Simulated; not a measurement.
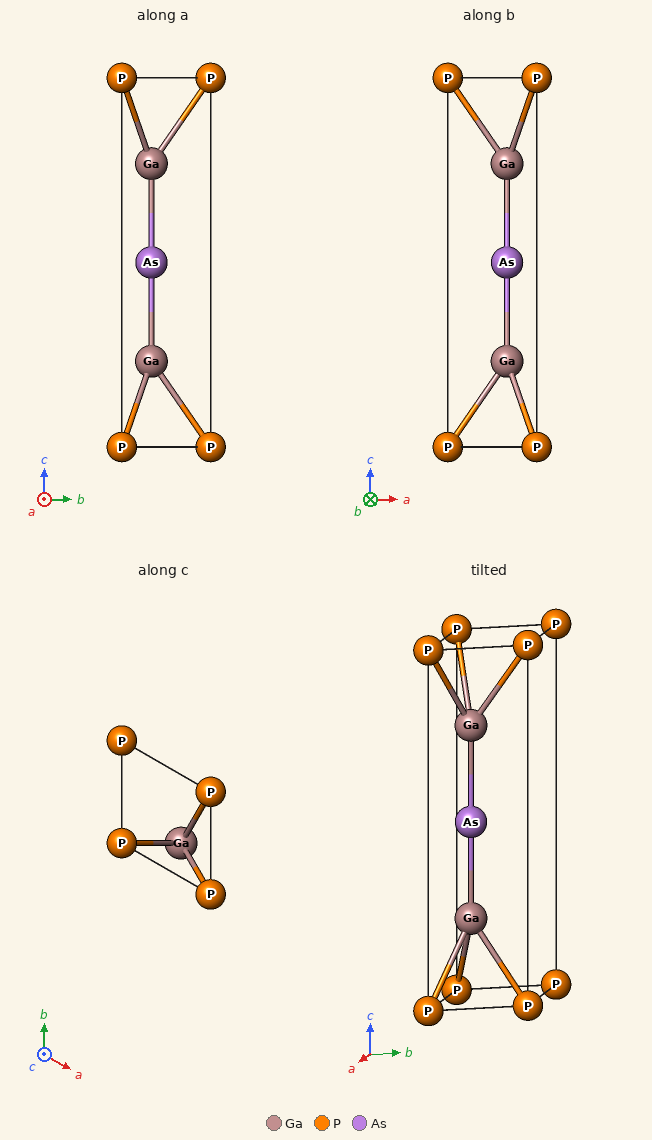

The figure gives a ball-and-stick picture of the atoms, viewed along the a axis, along the b axis, along the c axis and slightly off an axis. The wireframe shows the conventional unit cell.

Lattice parameters: a = 2.8517 Å, b = 2.8517 Å, c = 10.2618 Å, α = 90.000°, β = 90.000°, γ = 120.000°.

**Transcribe the picture into a CIF with its space group and independent sites, with free fractional coordinates to two decimals.**

```cif
data_structure
_symmetry_space_group_name_H-M 'P -6 m 2'
_symmetry_Int_Tables_number 187
_cell_length_a 2.8517
_cell_length_b 2.8517
_cell_length_c 10.2618
_cell_angle_alpha 90.000
_cell_angle_beta 90.000
_cell_angle_gamma 120.000
_cell_volume 72.27
loop_
_atom_site_label
_atom_site_type_symbol
_atom_site_symmetry_multiplicity
_atom_site_Wyckoff_symbol
_atom_site_fract_x
_atom_site_fract_y
_atom_site_fract_z
_atom_site_occupancy
Ga1 Ga 2 i 0.6667 0.3333 0.23 1
P1 P 1 a 0.00 0.00 0.00 1
As1 As 1 f 0.6667 0.3333 0.50 1
```

It goes back to a random cell made by a generator, so it need not be a real form of the compound. The geometry was optimised with DFT PBE, scalar-relativistic, plane waves, PAW.

The PBE cell relaxation behind this (4 atoms in its input) took 3.7 min of wall time on one thread of Intel Xeon Platinum 8259CL (Skylake/Cascade Lake), with a peak memory of 0.58 GiB. Launch command: `dft run input.yaml --threads 1 --pin off --max-ram 2560MiB --backend cpu --events-out ev --progress --plain --runs-dir out`. The host was shared, and the program was a development build.
